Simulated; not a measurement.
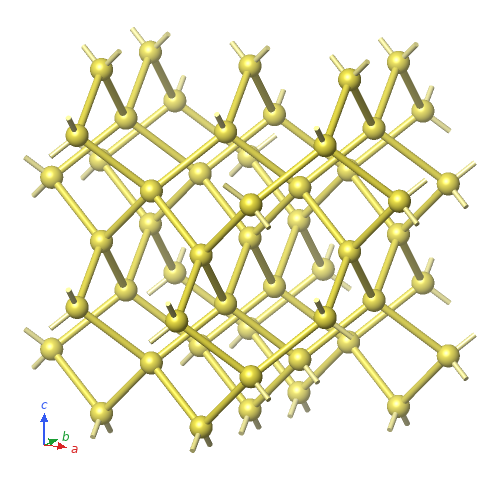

The picture shows a finite piece of the underlying net of a crystal structure, nodes on the atoms' positions. Nodes are coloured by topological kind. Edges to nodes outside the piece are drawn as stubs.

What net is this?

Answer. A uninodal 4-connected, three-periodic net. It is the qtz net, known from quartz.

Give point symbol and coordination sequence.

Answer. 6^4.8^2, sequence 4, 12, 30, 52, 80, 116.

The net was derived as follows. SiC (space group P6_422, No. 181): the end point of a relaxation with the program, DFT PBE, scalar-relativistic, plane waves, PAW; the starting structure was generated, so it need not be a known form of this composition. Bonds are taken as C–Si below 2.2 Å; no other contact counts. Simplification: prune 0- and 1-connected atoms, fold 2-connected ones into links. Si and C are 4-connected nodes.

The PBE cell relaxation behind this (6 atoms in its input) took 72 s of wall time on one thread of Intel Xeon at 2.5 GHz (Skylake/Cascade Lake), with a peak memory of 0.39 GiB. The host was shared, so the time is rough. The program was a development build.
